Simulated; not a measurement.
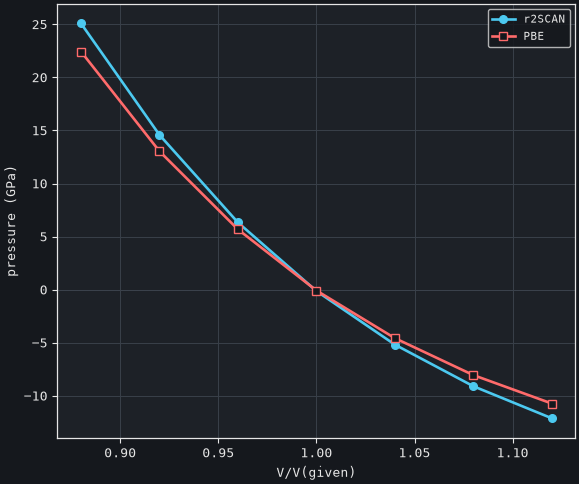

The figure shows the pressure against V/V(given), with one curve for each functional, for Rh (space group Fd-3m).

Computed with an electronic-structure code: plane-wave DFT, scalar-relativistic PAW made under PBE with cores redone for the functional, no dispersion; the given relaxed cell is scaled uniformly, energy at zero smearing counts from the unscaled cell, pressure at the given Fermi-Dirac smearing is positive in compression. All runs: no spin polarisation.

- smearing width: 0.1 eV
- k mesh: 11×11×11

Settings that differ: r2SCAN: wave cutoff 500 eV; PBE: wave cutoff 420 eV; V(given) differs: r2SCAN 20.40 Å³/atom, PBE 20.99 Å³/atom.

The numbers behind the figure:

r2SCAN:
```json
{"V/V(given)": "0.88", "pressure (GPa)": "25.09"}
{"V/V(given)": "0.92", "pressure (GPa)": "14.58"}
{"V/V(given)": "0.96", "pressure (GPa)": "6.33"}
{"V/V(given)": "1.00", "pressure (GPa)": "-0.13"}
{"V/V(given)": "1.04", "pressure (GPa)": "-5.18"}
{"V/V(given)": "1.08", "pressure (GPa)": "-9.10"}
{"V/V(given)": "1.12", "pressure (GPa)": "-12.12"}
```

PBE:
```json
{"V/V(given)": "0.88", "pressure (GPa)": "22.44"}
{"V/V(given)": "0.92", "pressure (GPa)": "13.04"}
{"V/V(given)": "0.96", "pressure (GPa)": "5.68"}
{"V/V(given)": "1.00", "pressure (GPa)": "-0.08"}
{"V/V(given)": "1.04", "pressure (GPa)": "-4.57"}
{"V/V(given)": "1.08", "pressure (GPa)": "-8.05"}
{"V/V(given)": "1.12", "pressure (GPa)": "-10.73"}
```

Wall time of the runs with 2 atoms in the input: PBE equation of state (7 runs), 2.5 to 5 s each; r2SCAN equation of state (7 runs), 6 to 9.7 s each. They ran on one thread of Intel Xeon Platinum 8259CL (Skylake/Cascade Lake). The times give a sense of scale, and aren't a controlled comparison. The hosts were shared with other jobs. The program was a development build.
